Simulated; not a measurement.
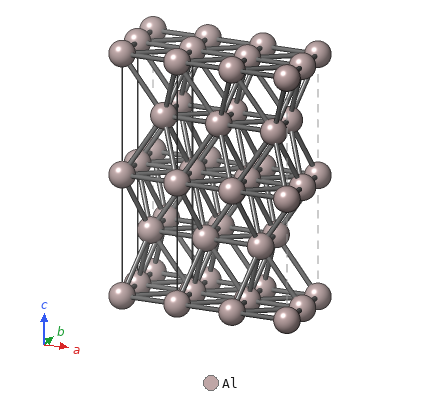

The structure; the drawing may span several cells.

Structure (in its standard cell), the geometry relaxed with the program, DFT, RPBE, plane waves (420 eV) with PAW, scalar-relativistic; the starting structure was generated, so it need not be a known form of this composition:

```
Al
1.0
     2.86331    0.00000    0.00000
    -1.43165    2.47970    0.00000
     0.00000    0.00000    9.50161
Al
4
Direct
  0.00000 0.00000 0.00000
  0.00000 0.00000 0.50000
  0.33333 0.66667 0.25000
  0.66667 0.33333 0.75000
```

### What does the kinematic electron diffraction pattern along [101] look like at 200 kV (B = 0.3 Å²)?

The spots form a centred rectangular net whose two shortest vectors correspond to d = 2.48 Å and 2.40 Å, 61.1° apart. They are 0 1 0 and 1 0 -1. The pattern has symmetry 2mm. A glide plane extinguishes reflections such as 1 -2 -1, 1 1 -1; reflections such as 3 -3 -3, 3 0 -3 are allowed by the space group but vanish because the atoms sit on special positions; reflections such as 2 -1 -2 are allowed by the space group alone, but for these atoms absent or too weak to see.

Strongest reflections with d > 0.80 Å, one of each family (|F|² from tabulated Gaussian fits of the electron scattering factors, times a small damping for the curvature of the Ewald sphere):

```json
{"hkl": "1 0 -1", "d (Å)": "2.399", "I (strongest = 100)": "100"}
{"hkl": "2 0 -2", "d (Å)": "1.200", "I (strongest = 100)": "45"}
{"hkl": "0 1 0", "d (Å)": "2.480", "I (strongest = 100)": "36"}
{"hkl": "0 3 0", "d (Å)": "0.827", "I (strongest = 100)": "26"}
{"hkl": "2 1 -2", "d (Å)": "0.920", "I (strongest = 100)": "21"}
{"hkl": "1 2 -1", "d (Å)": "0.933", "I (strongest = 100)": "7"}
```

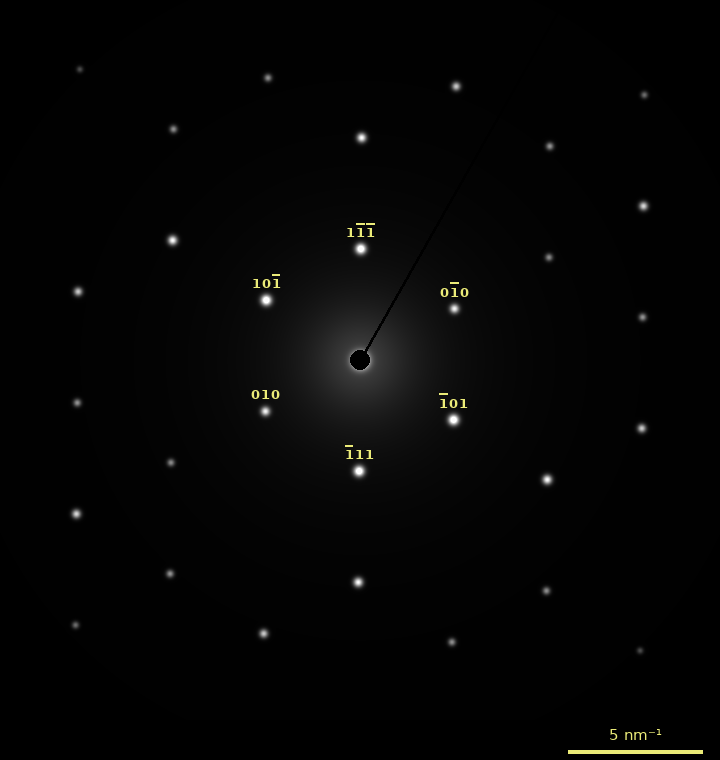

Calculated pattern, seen from the source side with [101] pointing towards the source.

Timing: the RPBE relaxation behind this (4 atoms in its input) took 6.9 s (wall time) on 2 threads of Intel Xeon 6975P-C (Granite Rapids). The host was shared, so the time is rough. The program was a development build.
